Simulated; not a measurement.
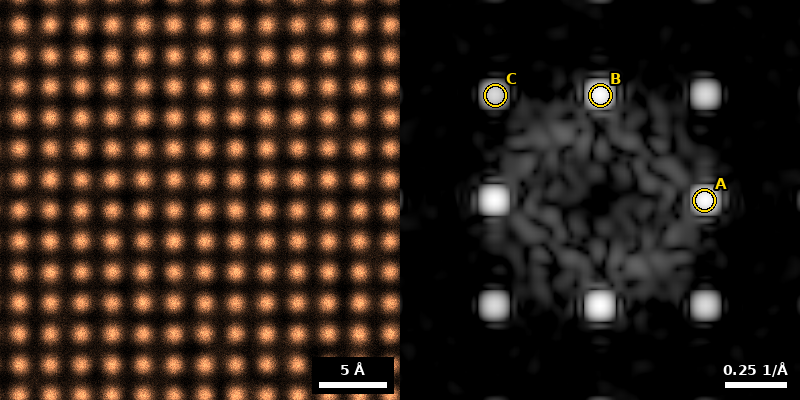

Dark-field STEM-like image of Co (Pm-3m, No. 221) along [001]. Simulation: incoherent imaging, intensity Z^1.8 per atom, probe width 1.09 Å, thin sample. Shot noise and the speckle of an amorphous layer were added. Model: a calculation's starting geometry; the starting structure was generated, so it need not be a known form of this composition.

The right panel is the modulus of the image's Fourier transform on a logarithmic scale.

a = 2.317 Å, b = 2.317 Å, c = 2.317 Å, α = 90.00°, β = 90.00°, γ = 90.00°

> Index the marked spots and give their plane spacings (the zone axis points at the viewer; indices equivalent by symmetry, or all signs reversed, are as good).

A: (-1 0 0), d = 2.32 Å; B: (0 -1 0), d = 2.32 Å; C: (1 -1 0), d = 1.64 Å. A and B enclose 90°, and every spot obeys the zone law hu + kv + lw = 0 for [001].

Timing: the calculation behind this (2 atoms in its input) took 51 s of wall time on 2 threads (processor not recorded). The program was a development build.
